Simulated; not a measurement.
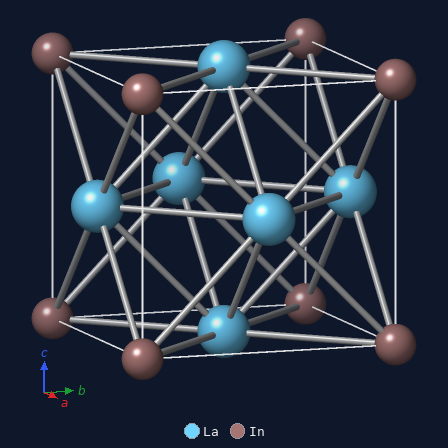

System: La₃In, space group Pm-3m (No. 221) (cell built by us, not taken from a database). The picture shows the conventional cell.

Input file:
```
crystal:
  lattice:
    - [4.966879516, 0.0, 0.0]
    - [0.0, 4.966879516, 0.0]
    - [0.0, 0.0, 4.966879516]
  atoms:
    - { symbol: La, position: [0.0, 0.5, 0.5] }
    - { symbol: La, position: [0.5, 0.5, 0.0] }
    - { symbol: La, position: [0.5, 0.0, 0.5] }
    - { symbol: In, position: [0.0, 0.0, 0.0] }
basis:
  ecutwfc: 420
  ecutrho_ratio: 4
kpoints:
  mp_grid: { grid: [8, 8, 8] }
hamiltonian:
  xc: pbesol
scf:
  occupations: { method: gaussian, width: 0.15 }
output: {}
phonons:
  method: fd
  supercell: [2, 2, 2]
  qpath:
    path:
      - [[0.0, 0.0, 0.0], [0.0, 0.5, 0.0], [0.5, 0.5, 0.0], [0.0, 0.0, 0.0], [0.5, 0.5, 0.5], [0.0, 0.5, 0.0]]
      - [[0.5, 0.5, 0.5], [0.5, 0.5, 0.0]]
    npoints: 6
  temperatures: { t_min: 0, t_max: 1000, t_step: 100 }
```

Run as:
```bash
dft run input.yaml --threads 4 --pin off --max-ram 8192MiB --backend cpu --events-out ev --progress --plain --runs-dir out
```

Calculation: plane-wave density functional theory, PAW datasets, Gaussian smearing 0.15 eV: harmonic lattice thermodynamics at fixed volume from displacements in the supercell given; kB is Boltzmann's constant. Level: PBEsol, no spin polarisation.

| setting | value |
| --- | --- |
| PAW set | soft_2 |
| wave cutoff | 420 eV |
| k mesh of unit cell | 8×8×8 |
| supercell | (2, 2, 2) |

What does the calculation give for the phonon free energy and phonon entropy against temperature? The temperature takes the values 100, 200, 300, 400, 500, 600, 700, 800, 900, 1000 K.

The phonon free energy falls from −1 meV/atom at temperature 100 K to −613 meV/atom at 1000 K. The phonon entropy rises from 3.342 kB/atom at temperature 100 K to 10.120 kB/atom at 1000 K. The zero point phonon energy is 12.8 meV/atom.

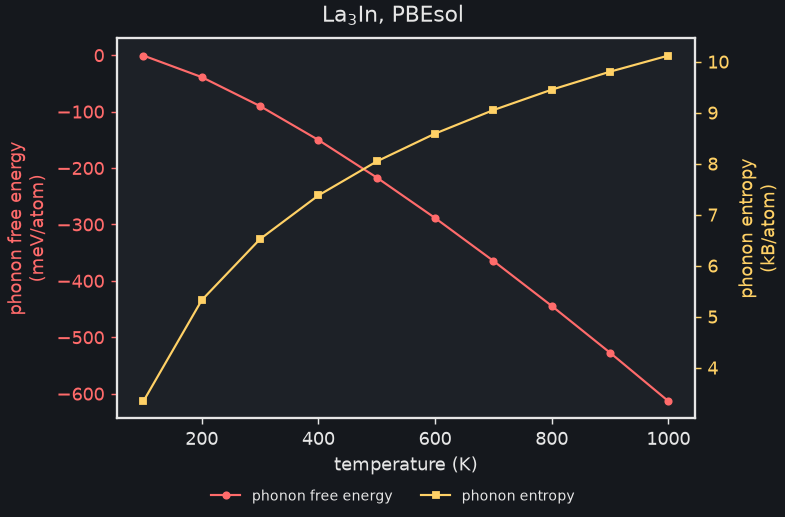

Limits of the calculation: a metal or a gap under 0.1 eV, low and unstable modes depend on mesh and smearing.

The PBEsol phonon run behind this took 10 min of wall time on 4 threads of Arm Neoverse N1, with a peak memory of 6.2 GiB. The host was shared, and the program was a development build.
